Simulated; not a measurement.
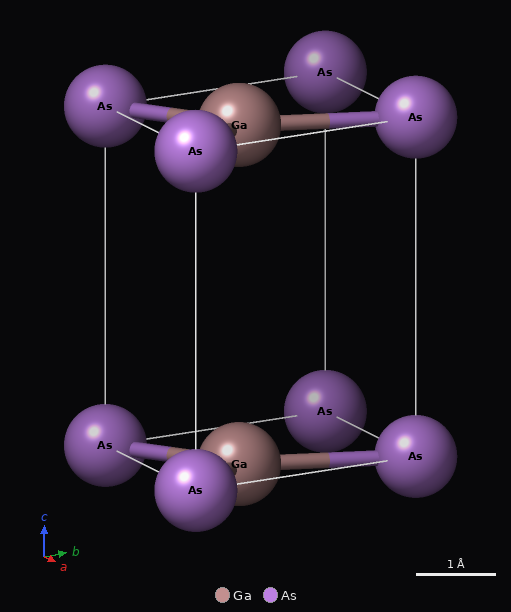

This ball-and-stick model is shown slightly off an axis. The conventional unit cell is drawn as a box. Cell: a = 4.07 Å, b = 4.07 Å, c = 4.38 Å, α = 90.00°, β = 90.00°, γ = 120.00°.

Source of the structure: a structure type filled with these elements by a generator (whether the compound takes this form wasn't checked). Earlier steps of the study may have refined or changed the cell and positions. An electronic-structure calculation with the program was run on it.

What can be read from this drawing?

Answer. The compound is GaAs. The lattice is primitive hexagonal and the space group P-6m2 (No. 187). In the cell are 1 Ga, 1 As, which makes 1 formula unit. Each Ga atom is coordinated by three As in a trigonal planar arrangement at about 2.4 Å. Each As atom has three Ga in a trigonal planar arrangement at about 2.4 Å around it. The contacts within bonding distance build GaAs layers parallel to (001).

Computed with DFT PBE+D3(BJ), scalar-relativistic, plane waves, PAW. Settings: an energy cutoff of 420 eV, the zone sampled with 18×18×16 points, Gaussian smearing of 0.1 eV, no spin polarisation.

Does it come out as a metal, or with a gap?

Answer. No gap: in this calculation bands cross the Fermi level.

What does a Bader analysis give?

Answer. Ga +0.68 e; As -0.68 e.

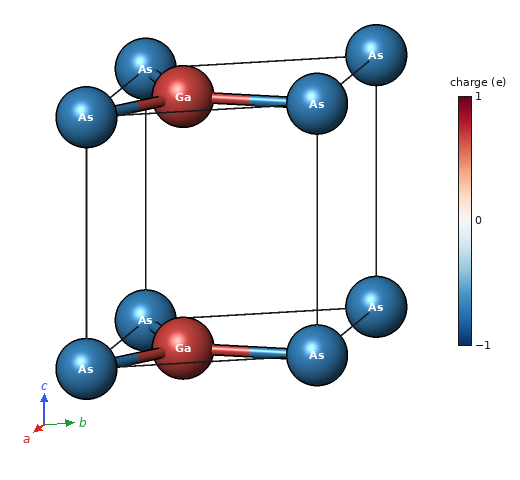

The atoms coloured by those charges. The run's cell of 2 atoms is drawn.

Do the forces and the stress vanish for this geometry?

Answer. Yes. All forces vanish to within 0.01 eV/Å. The pressure is 0.0 GPa, close to zero.

The PBE+D3(BJ) single point behind this (2 atoms in its input) took 3.2 min of wall time on one thread of Arm Neoverse N1, with a peak memory of 0.72 GiB. The command was `dft run input.yaml --threads 1 --pin off --max-ram 2560MiB --backend cpu --events-out ev --progress --plain --runs-dir out`. The host was shared, so the time is rough. The program was a development build.
